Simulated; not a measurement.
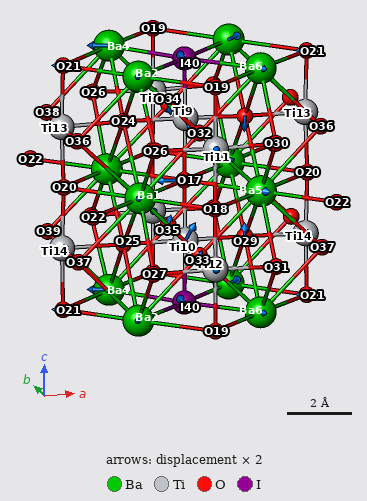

A relaxation of a defect cell of composition Ba8Ti8O23I (cell charge −1). The starting structure is drawn; blue arrows show the displacements, magnified 2 times.

A ball-and-stick model of the atoms within 5.8 Å of the atom that moves most (axes of the cell of the calculation (origin shifted)), seen slightly off an axis.

Method: DFT, PBEsol, PAW, plane waves. Settings: plane-wave cutoff 420 eV; k-point mesh 1 × 1 × 1; mesh shifted by (0.25, 0.25, 0.25); collinear spin; atoms relaxed in a fixed cell; force threshold 0.03 eV/Å; at most 80 steps.

### What did the optimiser do to the structure, and how much energy did it gain?

After 13 geometry steps the energy has fallen by 8.475 eV per cell of the calculation. Largest force component: 24 eV/Å at the start, 0.018 eV/Å at the end. An O atom moves most: 0.47 Å along −a. Largest moves by element: O 0.47 Å, Ti 0.43 Å, Ba 0.38 Å, I 0.31 Å. The cell stays as it was. Some distances before and after: Ba–Ti 3.435 → 4.114 Å, Ba–Ba 4.048 → 3.464 Å, Ba–O 2.816 → 3.380 Å, Ba–Ti 3.377 → 3.939 Å. Among the angles between lasting bonds that change: Ti–O–Ti 177.5° → 135.9°, O–Ti–I 177.6° → 148.2°, O–Ti–I 177.8° → 148.6°.

Limits of the set-up: the periodic images lie only 7.9 Å apart, so the values are limited by the cell's size; the cell is charged, on a uniform background, and energies carry no finite-size correction.

Time and hardware: the PBEsol relaxation behind this (40 atoms in its input) took 18 s of wall time on one NVIDIA GB200 GPU, with 8 threads of Arm Neoverse V2. Launch command: `dft run in.yaml --threads 8 --pin off --max-ram 118750MiB --runs-dir r --events-out ev --progress --plain --backend cuda --devices 0, --max-vram 170GiB`. The host was shared, and the program was a development build.
